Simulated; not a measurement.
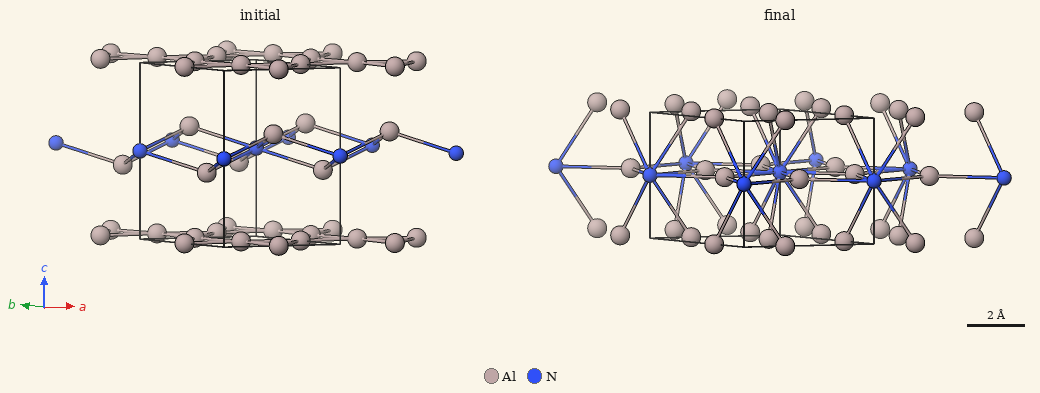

The structure of crystalline Al5N (a generated structure, set up in P321) (coarse preliminary run) before (left) and after (right) a relaxation, at one scale.

Style: ball-and-stick. Shown: the cell of the calculation, repeated 2 × 2 × 1 with one cell outlined, from a free direction.

All numbers below come from DFT PBE, scalar-relativistic, plane waves, PAW. Set-up: plane-wave cutoff 420 eV; k-point mesh 6 × 6 × 4; occupations gaussian; smearing width 0.1 eV; no spin polarisation; cell and atoms relaxed; force threshold 0.04 eV/Å; at most 70 steps.

> What changed between the two?

After 12 accepted moves (14 points after the start) the energy has fallen by 1087 meV per atom. The largest force component goes from 2.1 to 0.00043 eV/Å. Pressure: 23.92 GPa at the start and 0.07 GPa at the end. The SCF was repeated twice at an unchanged geometry on a basis and grid sized afresh for the cell, which shifted the energy by 6.2 meV per atom at most. The largest moves relative to the cell, 0.73 Å, are those of Al atoms. N stays in place. The volume changes by −10.6 %, with a = b 4.256 → 4.765 Å (+12.0 %), c 6.292 → 4.488 Å (−28.7 %). Some distances before and after: Al–N 3.731 → 2.705 Å, Al–Al 2.138 → 2.820 Å, Al–N 2.559 → 2.751 Å. Near contacts open: Al–Al (2.14 → 2.82 Å). The space group (tolerance 0.01 Å) goes from P321 (No. 150) to P-62m (No. 189).

Time and hardware: the PBE cell relaxation behind this (6 atoms in its input) took 71 s (wall time) on one thread of Intel Xeon at 2.7 GHz, with a peak memory of 0.4 GiB. Command: `dft run input.yaml --threads 1 --pin off --max-ram 2560MiB --backend cpu --events-out ev --progress --plain --runs-dir out`. The host was shared, so the time is rough. The program was a development build.
